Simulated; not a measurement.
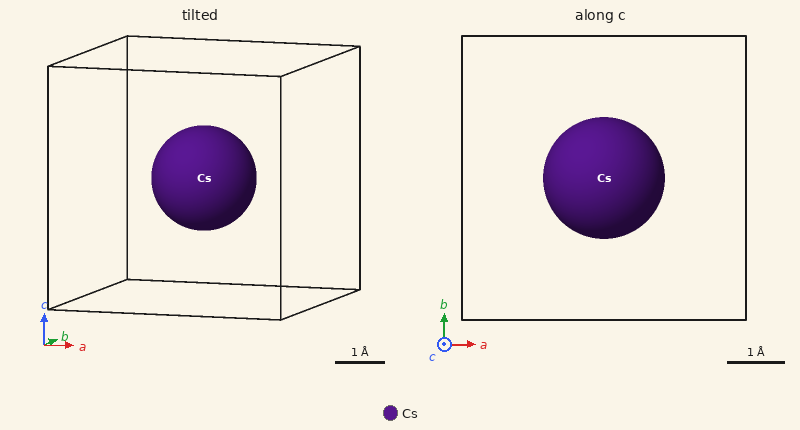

View slightly off an axis and along the c axis, drawn as a spheres-only model. Atoms at the boundary of the unit cell (the box) are drawn once for each face, edge or corner they touch.

Cs, a = 5.043 Å, b = 5.043 Å, c = 5.036 Å, α = 90.00°, β = 90.00°, γ = 90.00°. Within 0.01 Å the space group is Pm-3m (No. 221), primitive cubic: simple cubic (α-Po type). The cell started as a random cell made by a generator, so it need not be a real form of the element. Earlier steps of the study, as a rule a relaxation of our own, may have changed the cell and positions, so they can lie some per cent off the listed ones. The program was used for an electronic-structure calculation on it.

This one geometry was computed with an electronic-structure code (DFT, plane waves, PAW) at three levels of theory: PBE, r2SCAN and PBEsol.

Q: How does the band gap change with the level of theory?

A: All levels give a metal.

Q: Collect the results in a table.

A:
| level | cutoff (eV) | k-mesh of the run's cell | gap (eV) | pressure (GPa) |
| --- | --- | --- | --- | --- |
| PBE | 420 | 12×12×12 | metal | 0.0 |
| r2SCAN | 500 | 12×12×12 | metal | 0.0 |
| PBEsol | 420 | 12×12×12 | metal | -0.1 |

Gaps are taken on the k-mesh or band path of each run.

Wall times: PBEsol single point, 45 s; r2SCAN single point, 83 s; PBE elastic-constant run, 6.1 min. They ran on one thread of Intel Xeon at 2.7 GHz. Launch command: `dft run input.yaml --threads 1 --pin off --max-ram 2560MiB --backend cpu --events-out ev --progress --plain --runs-dir out`. This isn't a like-for-like benchmark. The hosts were shared with other jobs. The program was a development build.
